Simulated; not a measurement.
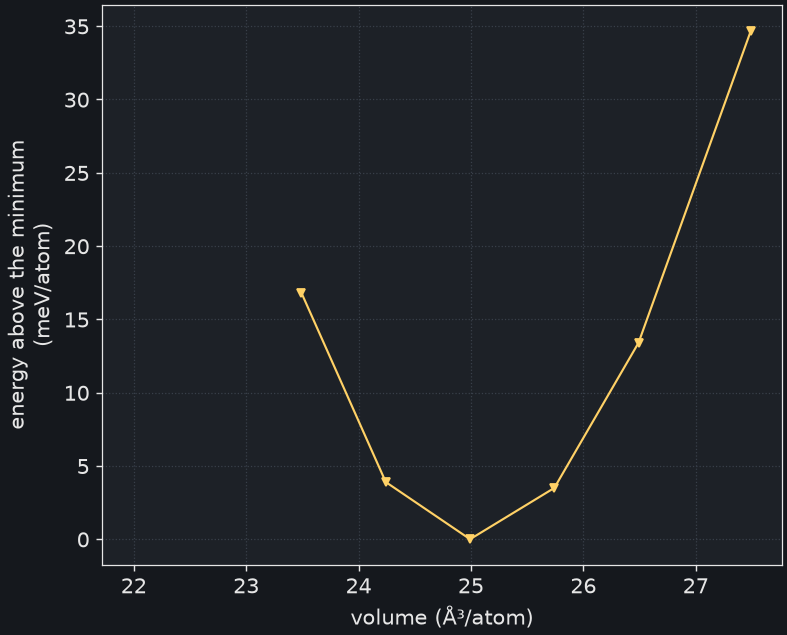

Plotted: energy above the minimum against volume for Zn₃CdSe₄, space group P-4m2 (No. 115) (cell built by us, not taken from a database).

Cell as given: a = 4.120 Å, b = 4.120 Å, c = 11.779 Å, α = 90.00°, β = 90.00°, γ = 90.00°; 8 atoms.

Computed with an electronic-structure code: third-order Birch-Murnaghan fit to density functional energies at scaled volumes of the given relaxed cell, shape and atoms relaxed at each volume (as far as symmetry leaves them free); energies count from the fitted minimum; plane waves with PAW datasets, Γ-centred k mesh. Level: PBE, no spin polarisation.

- wave cutoff: 420 eV
- k mesh: 8×8×4
- occupations: Gaussian
- smearing width: 0.02 eV

The points at volume 21.993 Å³/atom and 22.743 Å³/atom are left out of the plot. What values does the calculation give there?

| volume (Å³/atom) | energy above the minimum (meV/atom) |
| --- | --- |
| 21.993 | 75.8 |
| 22.743 | 40.1 |

Timing: 8 of the runs behind this (inputs of 8 atoms) took 2.2 to 4.3 min of wall time each (median 3.3 min), on one thread of Arm Neoverse V2. The hosts were shared with other jobs. The program was a development build.
